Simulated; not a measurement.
**Single-point calculation, with input and output: NiGe**

The run: single-point calculation of NiGe (R-3m, 2 atoms in the cell). Method and program: DFT r2SCAN, scalar-relativistic, plane waves, PAW, no spin polarisation.

The structure was built on a prototype by a generator; it need not be a known phase. It belongs to a series of runs on one base structure; here: no spin polarisation. Figures and captions count atoms from 1; the log counts them from 0 in places.

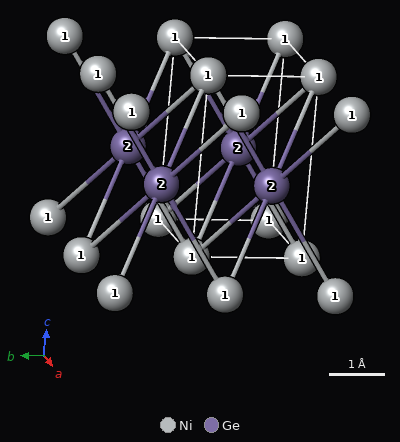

The structure as given in the input (ball-and-stick view of the reduced cell, repeated 2 × 2 × 1, seen slightly off an axis; atoms are numbered from 1 in the order of the input). An atom can appear more than once, as a periodic image. Near neighbours in the periodic cell (some may lie outside the picture): Ni has 6 Ge at 2.48 Å; Ge has 6 Ni at 2.48 Å.

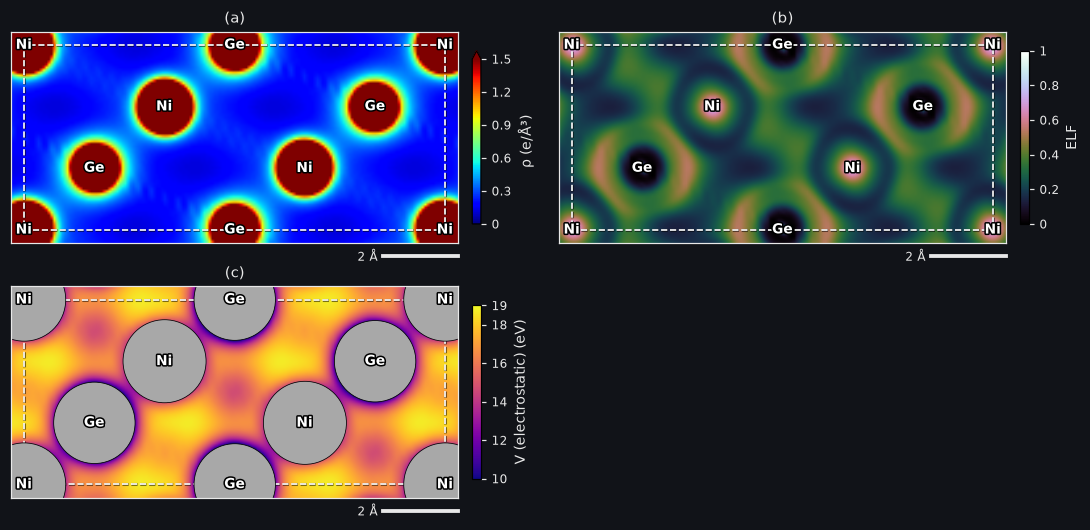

(a) valence electron density; (b) electron localisation function; (c) electrostatic potential (local pseudopotential plus Hartree) felt by an electron on the (110) plane of the conventional cell. Grey discs, where drawn, cover atomic cores. The section cuts through Ni and Ge sites. Away from the nuclei the density in this plane falls to 0.12 e/Å³ at its lowest. The strong features right at Ni lie inside the PAW spheres (semicore, d or f shells) and say nothing about bonding. Outside the cores the potential energy rises away from the atoms and is highest about 1.8 Å from the nearest atoms; outside the discs it spans about 8 eV, and its zero is arbitrary. The plotted fields are those of the smooth pseudo-waves, so they aren't physical inside the PAW spheres.

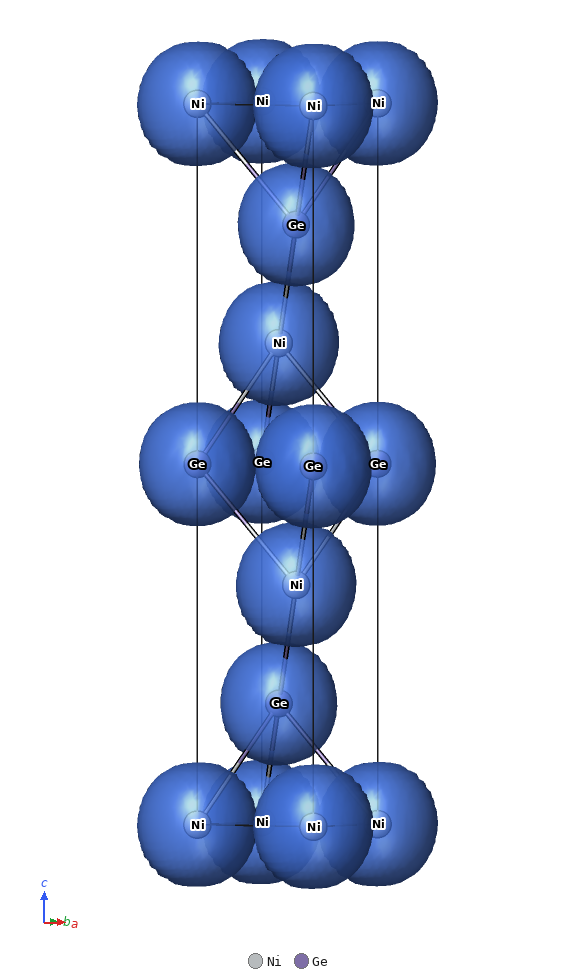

Isosurface of the valence electron density at 0.5 e/Å³ (blue), seen at an oblique angle. Sticks mark near contacts. The outline is the cell set on symmetry axes. At this value the density breaks into separate islands; it holds about 85 % of the electrons treated as valence (semicore included). It is pinched off along the Ni–Ge (2.48 Å) contacts. On the grid the lowest density along these lines, outside the cores, is 0.38 e/Å³ (Ni–Ge, 2.48 Å).

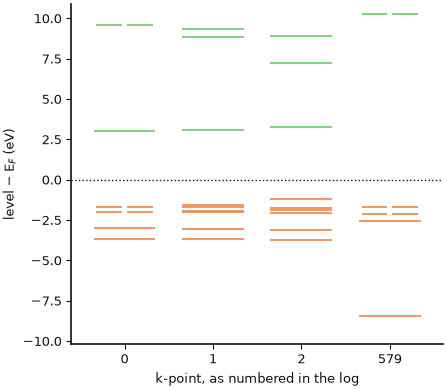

Kohn–Sham levels near the Fermi level (dotted) at the few k-points that the log prints; levels within 0.02 eV of each other stand side by side. The system is metallic on the full mesh.

The input and output of the run follow.

**Input**
```yaml
crystal:
  lattice:
    - [1.4835573452, 1.4835573452, 3.4858559201]
    - [1.4835573452, 3.4858559201, 1.4835573452]
    - [3.4858559201, 1.4835573452, 1.4835573452]
  atoms:
    - { symbol: Ni, position: [0.0, 0.0, 0.0] }
    - { symbol: Ge, position: [0.5, 0.5, 0.5] }
basis:
  ecutwfc: 500
kpoints:
  mp_grid: { grid: [18, 18, 18] }
hamiltonian:
  xc: r2scan
scf:
  occupations: { method: gaussian, width: 0.1 }
  lower_state_search: "off"
output:
  forces: true
  stress: true
  eigenvalues: true
  write_density: true
  write_potential: true
  elf: true
  volumetric_format: npy
```

Command:
```bash
dft run input.yaml --threads 1 --pin off --max-ram 2560MiB --backend cpu --events-out ev --progress --plain --runs-dir out
```

**Log**
```
basis.fft_grid_basis auto: the FFT boxes are laid along the combinations [[1, -1, 0], [0, 1, 0], [0, -1, 1]] of the cell's own vectors, 2.832, 4.069 and 2.832 Å long. The dense box has 24×30×24 points. Along the cell's own vectors, as sized, it would have 30×30×30, 1.56 times as many. Of the 12 symmetry operations that the crystal satisfies within crystal.symmetry.tolerance (time reversal apart; of a slab, those that keep its plane) the dense box along the cell's own vectors carries 12, and the one as laid loses 8 of those. basis.fft_grid_basis: typed keeps the cell's own vectors: state it where this run's energies or levels are differenced outside the engine with another run's, or held beside a run that keeps those vectors. Those combinations have planes normal to reciprocal vector 3, as the cell's own vectors have. Each planar average written beside output.write_density, output.write_potential has a row for each plane of the box: 24. The volumetric files lie along those combinations, not along the cell's own vectors: a cube or XSF file states them, and fields.json those of NumPy files.
Engine: dft, x86_64-unknown-linux-gnu
Pseudopotentials: kind: paw
Pseudopotential: Ni, paw, valence charge 18, recommended cutoff 500 eV (meta_gga), Ni.paw
Pseudopotential: Ge, paw, valence charge 14, recommended cutoff 500 eV (meta_gga), Ge.paw
Functional definition: r2SCAN
  parameter k0 = 0.174
  parameter k1 = 0.065
  parameter a1 = 4.9479
  exchange = r2scan_x(k0 = k0, k1 = k1, a1 = a1)
  correlation = r2scan_c
Crystal: 2 atoms, lattice volume = 25.871 Å³
Basis set: ecut = 500 eV, 661 PW (Γ), FFT grids on a1−a2, a2, −a2+a3, exchange–correlation on 96×120×96 points (64 copies of the dense FFT grid, shifted against one another)
Bands: 20, of which v1, the nominal top of the filled ones, is band 16 counted from 1 (15 counted from 0)
Symmetry: 12 space group operations
Space group: R-3m (ITA 166), of the structure as read, at distance tolerance 3.0e-5 Å
k-points: 580 of 5832
Non-local potential: Ni, projectors of the file, l = 0: 3, l = 1: 2, l = 2: 3, l = 3: 1
Non-local potential: Ge, projectors of the file, l = 0: 2, l = 1: 2, l = 2: 3, l = 3: 1
PAW form: soft (Blöchl's): semilocal exchange-correlation on the pseudo side does not see the compensation charge
PAW frozen core: Ni, regenerated for the run's functional (the file was generated under x = pbe(κ = 0.804, μ = 0.2195149727645171), c = pbe(β = 0.06672455060314922))
PAW frozen core: Ge, regenerated for the run's functional (the file was generated under x = pbe(κ = 0.804, μ = 0.2195149727645171), c = pbe(β = 0.06672455060314922))
PAW one-centre angular grid: Ni, 590 points (default); XC on 160 Gauss nodes
PAW one-centre angular grid: Ge, 590 points (default); XC on 160 Gauss nodes
Initial density: superposition of atomic densities (neutral atoms: chi_scale 0, normalization atom), corrected by the library's trained network
Initial wavefunctions: pseudopotential atomic-orbital guess
Functional: x = r2scan, c = r2scan; τ floored in thin density (d = 2e-4 eV/Å³)
SCF iter   1: F=-10148.083534 eV  HF=-10148.130354 eV  |F-HF|=4.68e-2  |Δ(HF+E_count)|=         —  Δρ=2.94e-2  dr2=1.59e-1  dr2_τ=4.66e-2  ethr=1.77e-3  ⟨swp⟩=4.6  Hψ=47161  notcnv=0
preconditioner: auto → Kerker (q_TF=auto, 2.827 Å⁻¹)  [metal: Δε(μ)=0.005 eV  Ē_g=18.701 eV  σ=0.100 eV  W_gap=0.03  n_scr=14 (ndim 8)  ℏωp=35.8 eV  f_vac=0.000  D(μ)=1.43/eV (n_scr^D=14)]
SCF iter   2: F=-10148.120690 eV  HF=-10148.207119 eV  |F-HF|=8.64e-2  |Δ(HF+E_count)|=   7.68e-2  Δρ=2.14e-2  dr2=6.76e-2  dr2_τ=9.86e-4  ethr=4.97e-4  ⟨swp⟩=2.3  Hψ=24462  notcnv=0  defer=10
SCF iter   3: F=-10148.185238 eV  HF=-10148.197027 eV  |F-HF|=1.18e-2  |Δ(HF+E_count)|=   1.01e-2  Δρ=9.54e-3  dr2=1.71e-2  dr2_τ=7.04e-5  ethr=2.11e-4  ⟨swp⟩=2.0  Hψ=19195  notcnv=0  defer=10
SCF iter   4: F=-10148.195438 eV  HF=-10148.195216 eV  |F-HF|=2.23e-4  |Δ(HF+E_count)|=   1.81e-3  Δρ=1.89e-3  dr2=4.85e-4  dr2_τ=2.56e-5  ethr=5.35e-5  ⟨swp⟩=1.0  Hψ=16311  notcnv=0  defer=10
SCF iter   5: F=-10148.195346 eV  HF=-10148.195460 eV  |F-HF|=1.14e-4  |Δ(HF+E_count)|=   2.45e-4  Δρ=1.74e-3  dr2=5.08e-4  dr2_τ=3.34e-6  ethr=1.51e-6  ⟨swp⟩=2.3  Hψ=23505  notcnv=0  defer=10
SCF iter   6: F=-10148.195560 eV  HF=-10148.195612 eV  |F-HF|=5.20e-5  |Δ(HF+E_count)|=   1.52e-4  Δρ=8.94e-4  dr2=1.38e-4  dr2_τ=6.05e-7  ethr=1.51e-6  ⟨swp⟩=2.0  Hψ=17797  notcnv=0  defer=10
SCF iter   7: F=-10148.195620 eV  HF=-10148.195629 eV  |F-HF|=8.58e-6  |Δ(HF+E_count)|=   1.65e-5  Δρ=3.38e-4  dr2=2.08e-5  dr2_τ=3.02e-7  ethr=4.30e-7  ⟨swp⟩=2.1  Hψ=16301  notcnv=0  defer=10
SCF iter   8: F=-10148.195627 eV  HF=-10148.195627 eV  |F-HF|=8.13e-8  |Δ(HF+E_count)|=   1.68e-6  Δρ=4.81e-5  dr2=5.78e-7  dr2_τ=3.84e-9  ethr=6.51e-8  ⟨swp⟩=2.5  Hψ=15279  notcnv=0  defer=10
SCF iter   9: F=-10148.195627 eV  HF=-10148.195627 eV  |F-HF|=1.80e-8  |Δ(HF+E_count)|=   3.21e-7  Δρ=1.64e-5  dr2=5.04e-8  dr2_τ=4.71e-10  ethr=3.13e-10  ⟨swp⟩=9.2  Hψ=88180  notcnv=0
SCF 1 converged in 9 iterations: F = -10148.195627 eV  dr2 = 5.04e-8
  Residual-converged pass: ⟨swp⟩=1.0  Hψ=13924  notcnv=0  max |occ|·‖R‖ = 7.0e-9 eV (tolerance 1.0e-8 eV)  dr2=5.04e-8  dr2_τ=4.71e-10  dr2_onsite=9.62e-9  max |Δocc| = 2.6e-10
  greatest PAW one-centre occupation: 1.002 electrons in one spin orbital (limit 2), on the Ni atom at site 0 (counted from 0), in its partial waves of l = 1
SCF converged after 9 iterations
Free energy (F): -10148.195627 eV
Harris-Foulkes:  -10148.195627 eV  (|F-HF|=1.80e-8)
Internal energy: -10148.188131 eV  (E = F + TS)
E sigma→0 (E₀):  -10148.191879 eV
Entropy (-TS):   -0.007497 eV (-3.748 meV/atom)
Fermi energy:    16.157960 eV
--- Per-component energies (eV) ---
  E_band       = -398.130657
  E_kinetic    = 397.207381
  E_local      = -5663.364605  (includes V_loc(G=0)·N_el)
  E_nonlocal   = 1066.185192
  E_hartree    = 2435.707771
  E_xc         = -148.454379
  E_vxc        = -185.870752  (∫ρ·V_xc dr)
  E_paw        = -3683.803127  (= ΣΔE_a)
  E_vpaw       = -896.267959  (= ΣTr[D̂ρ^β])
  E_aug_tail   = 0.000258  (compensation charges beyond the density's cutoff)
  E_vtau       = 12.581423  (kinetic-family band-sum trace: ∫τ·v_τ [+ j·A + Jᵃ·Aᵃ] dr)
  E_ewald      = -4550.280788
  E_core_change = -1.385834  (= ΣΔE_core)
  E_smearing   = -0.007497  (= −TS)
  E_closure    = -0.000000  (closes the sum)
  Σ components = -10148.195627   (vs F -10148.195627, Δ=0.00e0)
--- Forces (eV/Å), atoms counted from 1 ---
  atom   1  Ni     0.00000000     0.00000000    -0.00000000
  atom   2  Ge     0.00000000    -0.00000000     0.00000000
  max |Σ_I F_I| component: 2.67e-29 eV/Å
--- Stress (GPa, compression-positive) ---
        0.002636      -0.001064      -0.001064
       -0.001064       0.002636      -0.001064
       -0.001064      -0.001064       0.002636
  P = ⅓ Tr σ = 0.0026 GPa (0.026 kbar)
--- Band table (eV; the first three rows and the last of 580) ---
  k-point 0: bands = ["-90.7294", "-49.8626", "-49.5566", "-49.5566", "-9.3856", "-9.3856", "-9.2983", "-9.2191", "-9.2191", "1.9009", "12.4867", "13.1803", "14.1806", "14.1806", "14.4704", "14.4704", "19.1687", "25.7217", "25.7217", "32.1430"]
  k-point 1: bands = ["-90.7293", "-49.8624", "-49.5579", "-49.5569", "-9.3866", "-9.3811", "-9.2952", "-9.2217", "-9.2196", "1.9855", "12.4875", "13.1184", "14.1620", "14.2095", "14.4519", "14.6171", "19.2265", "25.0158", "25.5286", "30.6329"]
  k-point 2: bands = ["-90.7290", "-49.8620", "-49.5614", "-49.5578", "-9.3899", "-9.3679", "-9.2859", "-9.2291", "-9.2211", "2.2393", "12.4547", "13.0521", "14.0854", "14.2938", "14.3983", "14.9767", "19.4107", "23.3708", "25.0567", "29.4686"]
  k-point 579: bands = ["-90.7294", "-49.8634", "-49.5567", "-49.5567", "-9.3840", "-9.3840", "-9.2896", "-9.2145", "-9.2145", "3.2467", "7.7220", "13.5778", "14.0664", "14.0664", "14.4709", "14.4709", "26.4509", "26.4509", "28.8398", "30.2031"]
```

**Key numbers**

```csv
quantity,value
outcome,converged
space group (tolerance 0.01 Å),R-3m (166)
electrons treated,32
free energy,−10148.1956 eV
Fermi energy,16.158 eV
gap on the k-point mesh,none (metallic)
pressure,0.00 GPa
largest force (length of the vector),under 0.001 eV/Å
hardware,"1 thread of Intel Xeon @ 2.50GHz (Skylake/Cascade Lake), 192 GiB of memory available, shared host"
wall time,77 s
peak memory,0.71 GiB
```

The run has no spin polarisation, so a magnetic state may lie lower.
